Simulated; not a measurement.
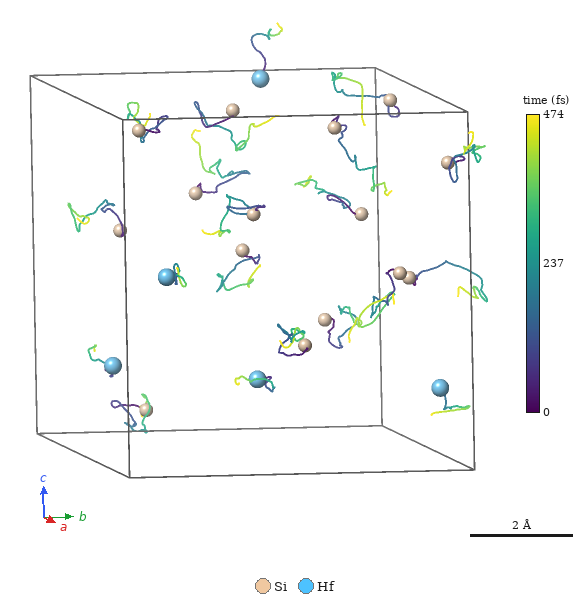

A Born-Oppenheimer molecular dynamics run of an amorphous cell of composition HfSi$_{3}$ (20 atoms in the cell), 474 fs long. It starts from the last geometry of an earlier run, with fresh velocities. Lines trace each atom's path, coloured by time; spheres stand at the starting positions. Seen slightly off an axis in the simulation cell.

Level of theory: DFT PBE, scalar-relativistic, plane waves, PAW. Run with plane-wave cutoff 420 eV; k-point mesh 1 × 1 × 1; Fermi-Dirac smearing 0.17 eV; volume 0.96 times that of the reference cell; set temperature 1970 K; time step 3 fs.

### What do the traces tell about the motion?

In the second half of the run the atoms are, in the root-mean-square, this far from where they began (common drift taken out): Si 1.07 Å, Hf 0.69 Å. Against the typical shortest distance between atoms in the first frame, about 2.3 Å these are large excursions, but over 474 fs one can't yet tell strong vibration from the start of diffusion. Bond changes: 24 Si–Si bonds form between 54 fs and 474 fs; 25 Si–Si bonds break between 84 fs and 471 fs. The mean temperature in the second half is 1883 K (standard deviation 373 K). The potential energy in the second half lies on average 158 meV per atom below the first frame. The mean pressure there is 9.7 GPa.

Limits of the set-up: the periodic images lie only 6.8 Å apart, so the values are limited by the cell's size.

The run took 4.1 min on 2 threads of AMD EPYC 9R14 (Zen 4), on a shared host, peak memory 0.59 GiB.
